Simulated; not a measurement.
**GeSe2: how the settings move a single-point run**

Question: which choices in the input matter for GeSe2? The cell is built on a prototype (CdI2 type) and needn't be the phase found in nature.

Computed with an electronic-structure code (reference: DFT, r2SCAN, plane waves, PAW, unless a step's input says otherwise).

2 further runs of the same task are left out: 2 that didn't finish.

### 1 The starting structure

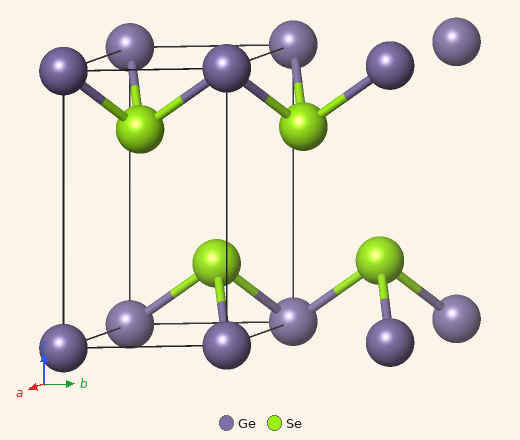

Start, viewed slightly off an axis; germanium purple, selenium green. 1×2×1 cells are drawn. Atoms on the faces are drawn again on the opposite ones.

Structure file:

```cif
data_structure
_symmetry_space_group_name_H-M 'P-3m1'
_symmetry_Int_Tables_number 164
_cell_length_a 3.5983
_cell_length_b 3.5983
_cell_length_c 6.1462
_cell_angle_alpha 90.000
_cell_angle_beta 90.000
_cell_angle_gamma 120.000
_cell_volume 68.92
loop_
_atom_site_label
_atom_site_type_symbol
_atom_site_symmetry_multiplicity
_atom_site_Wyckoff_symbol
_atom_site_fract_x
_atom_site_fract_y
_atom_site_fract_z
_atom_site_occupancy
Ge1 Ge 1 a 0.00000 0.00000 0.00000 1
Se1 Se 2 d 0.33333 0.66667 0.24238 1
```

### 2 Baseline

Input file input.yaml:

```yaml
crystal:
  lattice:
    - [3.5983186786, 0.0, 0.0]
    - [-1.7991593393, 3.1162353866, 0.0]
    - [0.0, 0.0, 6.1461566117]
  atoms:
    - { symbol: Ge, position: [0.0, 0.0, 0.0] }
    - { symbol: Se, position: [0.3333333333, 0.6666666667, 0.2423790611] }
    - { symbol: Se, position: [0.6666666667, 0.3333333333, 0.7576209389] }
kpoints:
  mp_grid: { grid: [6, 6, 4] }
hamiltonian:
  xc: r2scan
scf:
  occupations: { method: fermi_dirac, width: 0.02 }
  n_extra_bands: 4
output:
  forces: true
  stress: true
  eigenvalues: true
```

The run is started by

```bash
$ dft run input.yaml --threads 4 --pin off --max-ram 3686MiB --backend cpu --events-out ev --progress --plain --runs-dir out
```

Standard output (excerpt; [...] marks lines left out):

```text
Warning: RAYON_NUM_THREADS=4 ignored (pool sized by the plan → 4); use --threads N
scf.n_extra_bands = 4 over 23 filled bands (N_el = 46.0): the run solves 27 bands
[...]
Pseudopotentials: kind: paw
Pseudopotential: Ge, paw, valence charge 14, recommended cutoff 500 eV (meta_gga), Ge.paw
Pseudopotential: Se, paw, valence charge 16, recommended cutoff 500 eV (meta_gga), Se.paw
Functional definition: r2SCAN
[...]
Crystal: 3 atoms, lattice volume = 68.918 Å³
Basis set: ecut = 500 eV, 1775 PW (Γ), exchange–correlation on 108×108×180 points (64 copies of the dense FFT grid, shifted against one another)
Bands: 27, of which v1, the nominal top of the filled ones, is band 23 counted from 1 (22 counted from 0)
Symmetry: 12 space group operations
Space group: P-3m1 (ITA 164), of the structure as read, at distance tolerance 4.1e-5 Å
k-points: 24 of 144
[...]
SCF iter   1: F=—  HF=-15259.573468 eV  |F-HF|=—  |Δ(HF+E_count)|=         —  Δρ=7.81e-3  dr2=6.45e-2  dr2_τ=7.24e-3  ethr=1.77e-3  ⟨swp⟩=6.2  Hψ=2572  notcnv=0
[...]
SCF iter   7: F=-15259.595720 eV  HF=-15259.595720 eV  |F-HF|=1.16e-8  |Δ(HF+E_count)|=   1.92e-7  Δρ=7.88e-6  dr2=2.99e-8  dr2_τ=5.34e-10  ethr=2.17e-10  ⟨swp⟩=5.5  Hψ=2676  notcnv=0
[...]
SCF converged after 7 iterations
Free energy (F): -15259.595720 eV
[...]
E sigma→0 (E₀):  -15259.595457 eV
Entropy (-TS):   -0.000524 eV (-0.175 meV/atom)
Fermi energy:    8.080359 eV
[...]
--- Forces (eV/Å), atoms counted from 1 ---
  atom   1  Ge    -0.00000000     0.00000000     0.00000000
  atom   2  Se     0.00000000     0.00000000    -0.05953456
  atom   3  Se     0.00000000    -0.00000000     0.05953456
[...]
--- Stress (GPa, compression-positive) ---
        1.122859       0.000000      -0.000000
       -0.000000       1.122859       0.000000
        0.000000       0.000000       0.718619
  P = ⅓ Tr σ = 0.9881 GPa (9.881 kbar)
--- Band table (eV; the first three rows and the last of 24) ---
  k-point 0: bands = ["-39.9536", "-39.9536", "-39.9535", "-39.9535", "-39.9264", "-39.9264", "-39.9255", "-39.9255", "-39.9148", "-39.9144", "-17.4795", "-17.4795", "-17.4478", "-17.4478", "-17.4469", "-7.4202", "-5.2029", "0.8502", "7.3173", "7.3173", "7.5901", "7.7131", "7.7131", [...]
[...]
```

Run time: 6.6 s. Hardware: 4 threads of an x86-64 CPU, shared host; peak memory 0.55 GiB.

### 3 Changed: ecutrho_ratio 12

Edit input.yaml of step 2 so:

```diff
@@ -16,2 +16,3 @@
   n_extra_bands: 4
+  max_iter: 67
 output:
@@ -20 +21,3 @@
   eigenvalues: true
+basis:
+  ecutrho_ratio: 12
```

The run is started by

```bash
$ dft run input.yaml --threads 4 --pin off --max-ram 3686MiB --backend cpu --events-out ev --progress --plain --runs-dir out
```

Standard output (excerpt; [...] marks lines left out):

```text
Warning: RAYON_NUM_THREADS=4 ignored (pool sized by the plan → 4); use --threads N
scf.n_extra_bands = 4 over 23 filled bands (N_el = 46.0): the run solves 27 bands
[...]
[... 4 set-up lines as earlier in the session ...]
[...]
Crystal: 3 atoms, lattice volume = 68.918 Å³
Basis set: ecut = 500 eV, 1775 PW (Γ), exchange–correlation on 192×192×320 points (64 copies of the dense FFT grid, shifted against one another)
Bands: 27, of which v1, the nominal top of the filled ones, is band 23 counted from 1 (22 counted from 0)
[... 2 set-up lines as earlier in the session ...]
k-points: 24 of 144
[...]
SCF iter   1: F=—  HF=-15259.573463 eV  |F-HF|=—  |Δ(HF+E_count)|=         —  Δρ=7.82e-3  dr2=6.46e-2  dr2_τ=7.24e-3  ethr=1.77e-3  ⟨swp⟩=6.2  Hψ=2579  notcnv=0
[...]
SCF iter   7: F=-15259.595712 eV  HF=-15259.595712 eV  |F-HF|=1.32e-8  |Δ(HF+E_count)|=   1.80e-7  Δρ=7.80e-6  dr2=2.97e-8  dr2_τ=5.23e-10  ethr=2.17e-10  ⟨swp⟩=5.5  Hψ=2676  notcnv=0
[...]
SCF converged after 7 iterations
Free energy (F): -15259.595712 eV
[...]
E sigma→0 (E₀):  -15259.595450 eV
Entropy (-TS):   -0.000524 eV (-0.175 meV/atom)
Fermi energy:    8.080359 eV
[...]
--- Forces (eV/Å), atoms counted from 1 ---
  atom   1  Ge     0.00000000     0.00000000     0.00000000
  atom   2  Se     0.00000000     0.00000000    -0.05953494
  atom   3  Se     0.00000000    -0.00000000     0.05953494
[...]
--- Stress (GPa, compression-positive) ---
        1.122864       0.000000       0.000000
       -0.000000       1.122864       0.000000
        0.000000       0.000000       0.718609
  P = ⅓ Tr σ = 0.9881 GPa (9.881 kbar)
--- Band table (eV; the first three rows and the last of 24) ---
[... band rows left out ...]
[...]
```

It took 10 s on 4 threads of an x86-64 CPU, shared host; peak memory 1.3 GiB.

Changing the numerical grids leaves the energy as it was (0.0 meV/atom). Cost: 10 s against 6.6 s.

### 4 Changed: occupations.method methfessel_paxton, occupations.width 0.2

Edit input.yaml of step 2 so:

```diff
@@ -14,3 +14,3 @@
 scf:
-  occupations: { method: fermi_dirac, width: 0.02 }
+  occupations: { method: methfessel_paxton, width: 0.2 }
   n_extra_bands: 4
```

The run is started by

```bash
$ dft run input.yaml --threads 4 --pin off --max-ram 3686MiB --backend cpu --events-out ev --progress --plain --runs-dir out
```

Standard output (excerpt; [...] marks lines left out):

```text
Warning: RAYON_NUM_THREADS=4 ignored (pool sized by the plan → 4); use --threads N
scf.n_extra_bands = 4 over 23 filled bands (N_el = 46.0): the run solves 27 bands
[...]
[... 4 set-up lines as earlier in the session ...]
[...]
Crystal: 3 atoms, lattice volume = 68.918 Å³
Basis set: ecut = 500 eV, 1775 PW (Γ), exchange–correlation on 108×108×180 points (64 copies of the dense FFT grid, shifted against one another)
Bands: 27, of which v1, the nominal top of the filled ones, is band 23 counted from 1 (22 counted from 0)
[... 2 set-up lines as earlier in the session ...]
k-points: 24 of 144
[...]
Free energy (F): -15259.594422 eV
[...]
E sigma→0 (E₀):  -15259.594713 eV
Entropy (-TS):   0.001166 eV (0.389 meV/atom)
Fermi energy:    8.082508 eV
Step filling:    the computed levels leave a gap of 0.1286 eV = 0.6 smearing widths at the electron count; against every level under it full and every level over it empty, smearing changes F+E_penalty+E_count by +1.194 meV and its σ→0 estimate by +0.902 meV
[...]
--- Forces (eV/Å), atoms counted from 1 ---
  atom   1  Ge     0.00000000     0.00000000     0.00000000
  atom   2  Se     0.00000000     0.00000000    -0.03232825
  atom   3  Se     0.00000000    -0.00000000     0.03232825
[...]
--- Stress (GPa, compression-positive) ---
        1.034576       0.000000       0.000000
       -0.000000       1.034576       0.000000
        0.000000       0.000000       0.935001
  P = ⅓ Tr σ = 1.0014 GPa (10.014 kbar)
--- Band table (eV; the first three rows and the last of 24) ---
[... band rows left out ...]
[...]
```

Run time: 6.5 s. Hardware: 4 threads of an x86-64 CPU, shared host; peak memory 0.57 GiB.

Changing the smearing moves the energy by +0.2 meV/atom (σ→0 values), and the largest force goes from 0.06 to 0.03 eV/Å.

### 5 Changing settings: accuracy high

Edit input.yaml of step 2 so:

```diff
@@ -20 +20,2 @@
   eigenvalues: true
+accuracy: high
```

The run is started by

```bash
$ dft run input.yaml --threads 4 --pin off --max-ram 3686MiB --backend cpu --events-out ev --progress --plain --runs-dir out
```

Standard output (excerpt; [...] marks lines left out):

```text
Warning: RAYON_NUM_THREADS=4 ignored (pool sized by the plan → 4); use --threads N
scf.n_extra_bands = 4 over 23 filled bands (N_el = 46.0): the run solves 27 bands
[...]
[... 4 set-up lines as earlier in the session ...]
[...]
Crystal: 3 atoms, lattice volume = 68.918 Å³
Basis set: ecut = 500 eV, 1775 PW (Γ), exchange–correlation on 160×160×270 points (125 copies of the dense FFT grid, shifted against one another)
Bands: 27, of which v1, the nominal top of the filled ones, is band 23 counted from 1 (22 counted from 0)
[... 2 set-up lines as earlier in the session ...]
k-points: 24 of 144
[...]
SCF iter   1: F=—  HF=-15259.573409 eV  |F-HF|=—  |Δ(HF+E_count)|=         —  Δρ=7.82e-3  dr2=6.46e-2  dr2_τ=7.24e-3  ethr=1.77e-3  ⟨swp⟩=6.2  Hψ=2579  notcnv=0
[...]
SCF iter  10: F=-15259.595721 eV  HF=-15259.595721 eV  |F-HF|=3.64e-12  |Δ(HF+E_count)|=  5.82e-11  Δρ=6.58e-8  dr2=3.41e-12  dr2_τ=6.44e-14  ethr=1.00e-12  ⟨swp⟩=4.0  Hψ=2042  notcnv=0
[...]
SCF converged after 10 iterations
Free energy (F): -15259.595721 eV
[...]
E sigma→0 (E₀):  -15259.595458 eV
Entropy (-TS):   -0.000524 eV (-0.175 meV/atom)
Fermi energy:    8.080356 eV
[...]
--- Forces (eV/Å), atoms counted from 1 ---
  atom   1  Ge    -0.00000000    -0.00000000     0.00000000
  atom   2  Se     0.00000000     0.00000000    -0.05949853
  atom   3  Se     0.00000000    -0.00000000     0.05949853
[...]
--- Stress (GPa, compression-positive) ---
        1.122804       0.000000       0.000000
        0.000000       1.122804       0.000000
        0.000000       0.000000       0.718855
  P = ⅓ Tr σ = 0.9882 GPa (9.882 kbar)
--- Band table (eV; the first three rows and the last of 24) ---
[... band rows left out ...]
[...]
```

Wall time 8.5 s (4 threads of an x86-64 CPU, shared host); peak memory 0.84 GiB.

Changing the accuracy level leaves the energy as it was (0.0 meV/atom).

### 6 Variant: symmetry.detect false

Edit input.yaml of step 2 so:

```diff
@@ -9,2 +9,3 @@
     - { symbol: Se, position: [0.6666666667, 0.3333333333, 0.7576209389] }
+  symmetry: { detect: false }
 kpoints:
```

The run is started by

```bash
$ dft run input.yaml --threads 4 --pin off --max-ram 3686MiB --backend cpu --events-out ev --progress --plain --runs-dir out
```

Standard output (excerpt; [...] marks lines left out):

```text
Warning: RAYON_NUM_THREADS=4 ignored (pool sized by the plan → 4); use --threads N
scf.n_extra_bands = 4 over 23 filled bands (N_el = 46.0): the run solves 27 bands
[...]
[... 4 set-up lines as earlier in the session ...]
[...]
Crystal: 3 atoms, lattice volume = 68.918 Å³
Basis set: ecut = 500 eV, 1775 PW (Γ), exchange–correlation on 108×108×180 points (64 copies of the dense FFT grid, shifted against one another)
Bands: 27, of which v1, the nominal top of the filled ones, is band 23 counted from 1 (22 counted from 0)
Symmetry: 1 space group operations
k-points: 76 of 144 (time reversal used)
[...]
SCF iter   1: F=—  HF=-15259.573497 eV  |F-HF|=—  |Δ(HF+E_count)|=         —  Δρ=7.81e-3  dr2=6.46e-2  dr2_τ=7.23e-3  ethr=1.77e-3  ⟨swp⟩=6.2  Hψ=8087  notcnv=0
[...]
SCF iter   7: F=-15259.595720 eV  HF=-15259.595720 eV  |F-HF|=8.49e-9  |Δ(HF+E_count)|=   2.08e-7  Δρ=7.91e-6  dr2=3.01e-8  dr2_τ=5.38e-10  ethr=2.17e-10  ⟨swp⟩=5.6  Hψ=8499  notcnv=0
[...]
SCF converged after 7 iterations
Free energy (F): -15259.595720 eV
[...]
E sigma→0 (E₀):  -15259.595457 eV
Entropy (-TS):   -0.000524 eV (-0.175 meV/atom)
Fermi energy:    8.080359 eV
[...]
--- Forces (eV/Å), atoms counted from 1 ---
  atom   1  Ge    -0.00000004    -0.00000005     0.00000052
  atom   2  Se    -0.00000015     0.00000001    -0.05953531
  atom   3  Se     0.00000002     0.00000001     0.05953477
[...]
--- Stress (GPa, compression-positive) ---
        1.122859      -0.000000       0.000000
       -0.000000       1.122859       0.000000
        0.000000       0.000000       0.718618
  P = ⅓ Tr σ = 0.9881 GPa (9.881 kbar)
--- Band table (eV; the first three rows and the last of 76) ---
[... band rows left out ...]
[...]
```

Wall time 16 s (4 threads of an x86-64 CPU, shared host); peak memory 0.55 GiB.

Energy and cycle count are those of the reference, so the change (use of symmetry) left the result and the number of cycles as they were. Cost: 16 s against 6.6 s.

### 7 Variant: xc_grid 1

Edit input.yaml of step 2 so:

```diff
@@ -20 +20,3 @@
   eigenvalues: true
+basis:
+  xc_grid: 1
```

The run is started by

```bash
$ dft run input.yaml --threads 4 --pin off --max-ram 3686MiB --backend cpu --events-out ev --progress --plain --runs-dir out
```

Standard output (excerpt; [...] marks lines left out):

```text
Warning: RAYON_NUM_THREADS=4 ignored (pool sized by the plan → 4); use --threads N
scf.n_extra_bands = 4 over 23 filled bands (N_el = 46.0): the run solves 27 bands
[...]
[... 4 set-up lines as earlier in the session ...]
[...]
Crystal: 3 atoms, lattice volume = 68.918 Å³
Basis set: ecut = 500 eV, 1775 PW (Γ)
Bands: 27, of which v1, the nominal top of the filled ones, is band 23 counted from 1 (22 counted from 0)
[... 2 set-up lines as earlier in the session ...]
k-points: 24 of 144
[...]
SCF iter   1: F=—  HF=-15259.573588 eV  |F-HF|=—  |Δ(HF+E_count)|=         —  Δρ=7.82e-3  dr2=6.46e-2  dr2_τ=7.23e-3  ethr=1.77e-3  ⟨swp⟩=6.2  Hψ=2572  notcnv=0
[...]
SCF iter   7: F=-15259.595830 eV  HF=-15259.595830 eV  |F-HF|=2.64e-9  |Δ(HF+E_count)|=   2.20e-7  Δρ=7.88e-6  dr2=3.00e-8  dr2_τ=5.36e-10  ethr=2.17e-10  ⟨swp⟩=5.5  Hψ=2677  notcnv=0
[...]
SCF converged after 7 iterations
Free energy (F): -15259.595830 eV
[...]
E sigma→0 (E₀):  -15259.595569 eV
Entropy (-TS):   -0.000522 eV (-0.174 meV/atom)
Fermi energy:    8.080637 eV
[...]
--- Forces (eV/Å), atoms counted from 1 ---
  atom   1  Ge     0.00000000     0.00000000     0.00000000
  atom   2  Se     0.00000000     0.00000000    -0.05753261
  atom   3  Se     0.00000000    -0.00000000     0.05753261
[...]
--- Stress (GPa, compression-positive) ---
        1.121516       0.000000       0.000000
        0.000000       1.121516       0.000000
        0.000000       0.000000       0.732049
  P = ⅓ Tr σ = 0.9917 GPa (9.917 kbar)
--- Band table (eV; the first three rows and the last of 24) ---
[... band rows left out ...]
[...]
```

It took 5.8 s on 4 threads of an x86-64 CPU, shared host; peak memory 0.44 GiB.

Changing the numerical grids hardly moves the energy: 0.0 meV/atom.

### 8 Changing settings: occupations.method cold, occupations.width 0.2

Edit input.yaml of step 2 so:

```diff
@@ -14,3 +14,3 @@
 scf:
-  occupations: { method: fermi_dirac, width: 0.02 }
+  occupations: { method: cold, width: 0.2 }
   n_extra_bands: 4
```

The run is started by

```bash
$ dft run input.yaml --threads 4 --pin off --max-ram 3686MiB --backend cpu --events-out ev --progress --plain --runs-dir out
```

Standard output (excerpt; [...] marks lines left out):

```text
Warning: RAYON_NUM_THREADS=4 ignored (pool sized by the plan → 4); use --threads N
scf.n_extra_bands = 4 over 23 filled bands (N_el = 46.0): the run solves 27 bands
[...]
[... 4 set-up lines as earlier in the session ...]
[...]
Crystal: 3 atoms, lattice volume = 68.918 Å³
Basis set: ecut = 500 eV, 1775 PW (Γ), exchange–correlation on 108×108×180 points (64 copies of the dense FFT grid, shifted against one another)
Bands: 27, of which v1, the nominal top of the filled ones, is band 23 counted from 1 (22 counted from 0)
[... 2 set-up lines as earlier in the session ...]
k-points: 24 of 144
[...]
Free energy (F): -15259.591485 eV
[...]
E sigma→0 (E₀):  -15259.594921 eV
Entropy (-TS):   0.010309 eV (3.436 meV/atom)
Fermi energy:    8.073883 eV
Step filling:    the computed levels leave a gap of 0.1289 eV = 0.6 smearing widths at the electron count; against every level under it full and every level over it empty, smearing changes F+E_penalty+E_count by +4.147 meV and its σ→0 estimate by +0.711 meV
[...]
--- Forces (eV/Å), atoms counted from 1 ---
  atom   1  Ge    -0.00000000     0.00000000     0.00000000
  atom   2  Se     0.00000000     0.00000000    -0.02686865
  atom   3  Se     0.00000000    -0.00000000     0.02686865
[...]
--- Stress (GPa, compression-positive) ---
        0.962792       0.000000       0.000000
        0.000000       0.962792       0.000000
        0.000000       0.000000       0.994759
  P = ⅓ Tr σ = 0.9734 GPa (9.734 kbar)
--- Band table (eV; the first three rows and the last of 24) ---
[... band rows left out ...]
[...]
```

It took 6.9 s on 4 threads of an x86-64 CPU, shared host; peak memory 0.56 GiB.

Changing the smearing moves the energy by +0.2 meV/atom (σ→0 values), and the largest force goes from 0.06 to 0.03 eV/Å.

### 9 All runs together

| run | ending | energy change | pressure (GPa) | gap (eV) | force (eV/Å) | cycles | time |
| --- | --- | --- | --- | --- | --- | --- | --- |
| reference | converged | 0 | 1.0 | 0.13 | 0.06 | 7 | 6.6 s |
| 1: ecutrho_ratio 12 | converged | 0.0 meV/atom | 1.0 | 0.13 | 0.06 | 7 | 10 s |
| 2: occupations.method methfessel_paxton, occupations.width 0.2 | converged | +0.2 meV/atom (σ→0) | 1.0 | 0.13 | 0.03 | 7 | 6.5 s |
| 3: accuracy high | converged | 0.0 meV/atom | 1.0 | 0.13 | 0.06 | 10 | 8.5 s |
| 4: symmetry.detect false | converged | 0.0 meV/atom | 1.0 | 0.13 | 0.06 | 7 | 16 s |
| 5: xc_grid 1 | converged | 0.0 meV/atom | 1.0 | 0.13 | 0.06 | 7 | 5.8 s |
| 6: occupations.method cold, occupations.width 0.2 | converged | +0.2 meV/atom (σ→0) | 1.0 | 0.13 | 0.03 | 7 | 6.9 s |

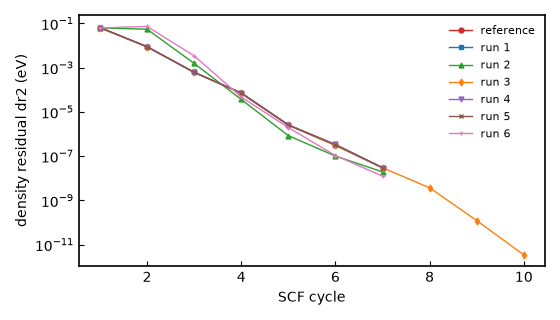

Residual by cycle in the longest SCF loop of each run; runs are numbered as in the table.

Of the variants the dearest is «symmetry.detect false» (16 s), the cheapest «xc_grid 1» (5.8 s), on a shared host.
